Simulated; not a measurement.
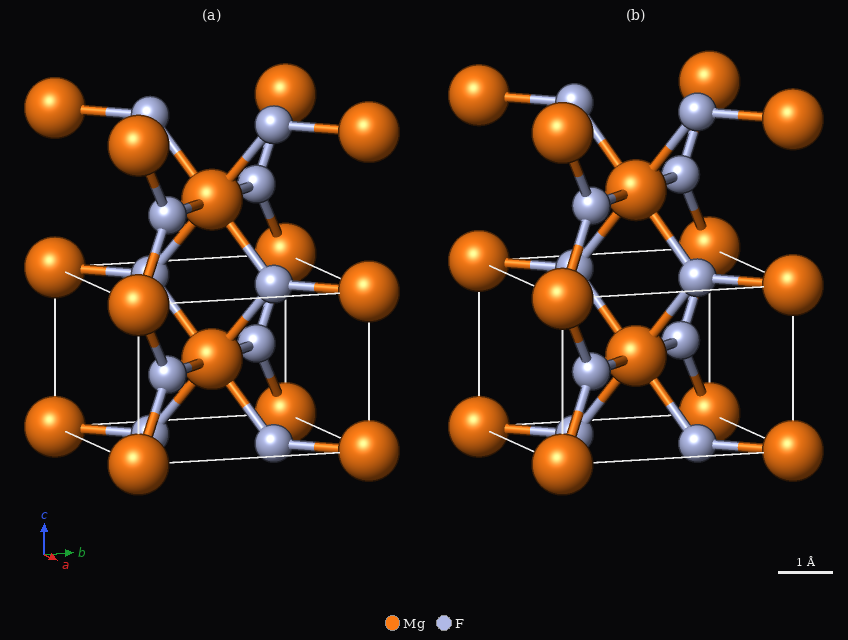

Left: solid MgF₂ (built on the rutile type) at its r2SCAN-relaxed geometry. Right: the same structure after one change, at the same scale. Style: ball-and-stick. Shown: the cell of the calculation, repeated 1 × 1 × 2 with one cell outlined, slightly off an axis.

Method: DFT, r2SCAN, plane waves, PAW. (plane-wave cutoff 500 eV; k-point mesh 6 × 6 × 8; occupations fixed; no spin polarisation)

> What was changed?

The cell is strained by +4.0 % along c and none across it (volume +4.0 %). The atoms were relaxed with r2SCAN under that strain, and this is a single point on that geometry.

> What does the change do?

Near-neighbour distances before and after: F–Mg 1.995 → 2.036 Å, F–Mg 1.980 → 1.989 Å. The space group stays P4_2/mnm (No. 136). The energy rises by 10.5 meV per atom. Pressure: 0.0 GPa before, −4.1 GPa after. The principal stresses (compression positive) are −7.5 GPa along c and −2.4 GPa across it. The forces stay under 0.01 eV/Å. The band gap: 8.07 eV before, 7.74 eV after.

Of two timed runs behind this (r2SCAN single point; inputs of 6 atoms), the shorter took 4.1 s of wall time and the longer 4.2 s, on 2 threads of AMD EPYC 7R13 (Zen 3). The hosts were shared, so the times are rough. The program was a development build.
